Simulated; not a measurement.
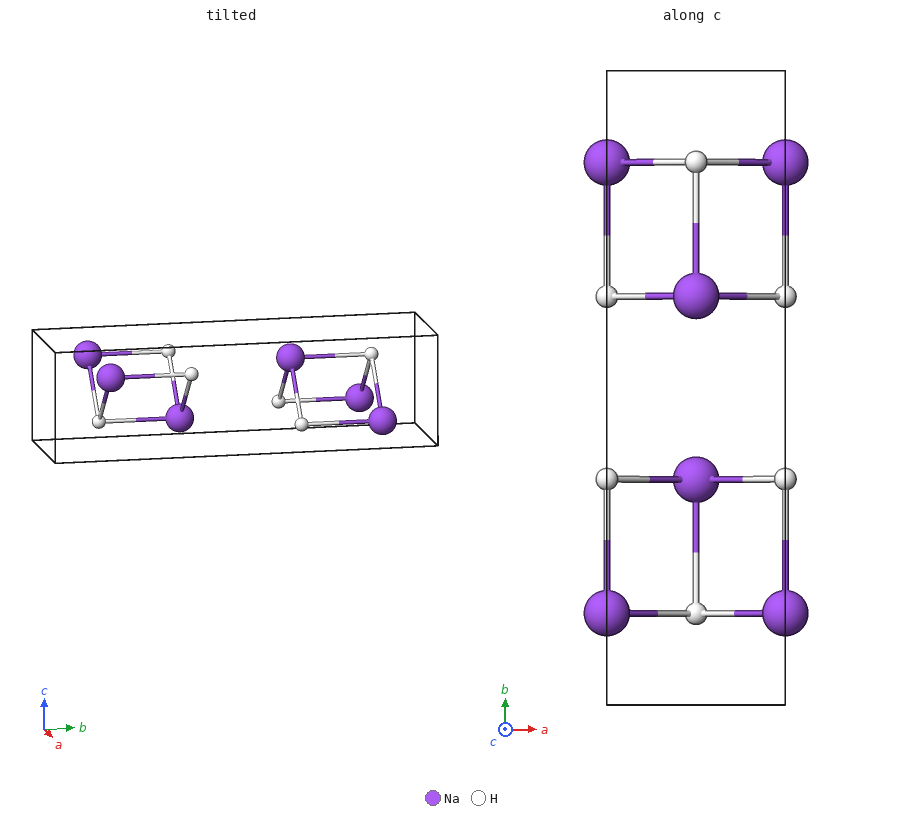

View slightly off an axis and along the c axis, drawn as a ball-and-stick model. Lines trace the edges of the conventional unit cell.

NaH, space group Cmcm (No. 63), a = 3.261 Å, b = 11.593 Å, c = 3.354 Å, α = 90.00°, β = 90.00°, γ = 90.00°. Its origin is a structure type filled with these elements by a generator (whether the compound takes this form wasn't checked). Earlier steps of the study may have refined or changed the cell and positions. It was run through an electronic-structure code as a DFT input.

This one geometry was computed with an electronic-structure code (DFT, plane waves, PAW) at three levels of theory: HSE06, r2SCAN and PBE.

**How does the band gap change with the level of theory?**

PBE: a gap of 3.02 eV, indirect; r2SCAN: a gap of 3.44 eV, indirect; HSE06: a gap of 3.98 eV, indirect.

**Collect the results in a table.**

| level | cutoff (eV) | k-mesh of the run's cell | gap (eV) | pressure (GPa) |
| --- | --- | --- | --- | --- |
| HSE06 | 420 | 6×6×6 | 3.98 | -0.3 |
| r2SCAN | 500 | 8×8×8 | 3.44 | -0.4 |
| PBE | 420 | 8×8×8 | 3.02 | 0.0 |

Gaps are taken on the k-mesh, the band path or extra points of each run.

Wall time of the runs with 4 atoms in the input: PBE single point, 38 s; r2SCAN single point, 66 s; HSE06 single point, 11 min. They ran on one thread of Arm Neoverse V1. This isn't a like-for-like benchmark. The hosts were shared, and the program was a development build.
